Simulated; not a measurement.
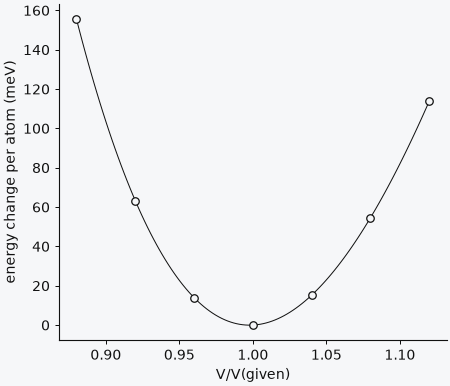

The figure shows the energy change per atom against V/V(given) for Nb, space group P6_3/mmc (No. 194).

Starting cell:
```cif
data_structure
_symmetry_space_group_name_H-M 'P 1'
_symmetry_Int_Tables_number 1
_cell_length_a 2.8871
_cell_length_b 2.8871
_cell_length_c 5.2711
_cell_angle_alpha 90.000
_cell_angle_beta 90.000
_cell_angle_gamma 120.000
_cell_volume 38.05
loop_
_atom_site_label
_atom_site_type_symbol
_atom_site_fract_x
_atom_site_fract_y
_atom_site_fract_z
_atom_site_occupancy
Nb1 Nb 0.33333 0.66667 0.25000 1
Nb2 Nb 0.66667 0.33333 0.75000 1
```

Computed with an electronic-structure code: plane-wave DFT, scalar-relativistic PAW made under PBE with cores redone for the functional, no dispersion; the given relaxed cell is scaled uniformly, energy at zero smearing counts from the unscaled cell, pressure at the given Fermi-Dirac smearing is positive in compression. Level: RPBE, no spin polarisation.

wave cutoff 420 eV; smearing width 0.1 eV; k mesh 14×14×7.

V(given) is 19.03 Å³/atom.

This calculation gives: equilibrium volume 18.98 Å³/atom and bulk modulus 154 GPa.

Now the level changes from RPBE to BLYP, each curve being scaled from that level's own relaxed cell. Predict the effect.

The equilibrium volume rises from 18.98 to 19.40 Å³/atom (+2.2 %) and the bulk modulus falls from 154 to 148 GPa (−3.9 %).

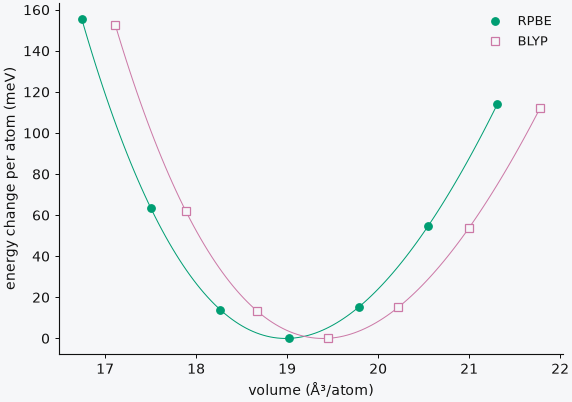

The two results together.

V0 and the bulk modulus come from third-order Birch–Murnaghan fits.

Wall times with 2 atoms in the input: RPBE equation of state (7 runs), 0.74 to 1.1 s each on 2 threads of AMD EPYC 9R45 (Zen 5); BLYP equation of state (7 runs), 1.5 to 2.2 s each on 2 threads of Arm Neoverse V1. This isn't a like-for-like benchmark. The hosts were shared, and the program was a development build.
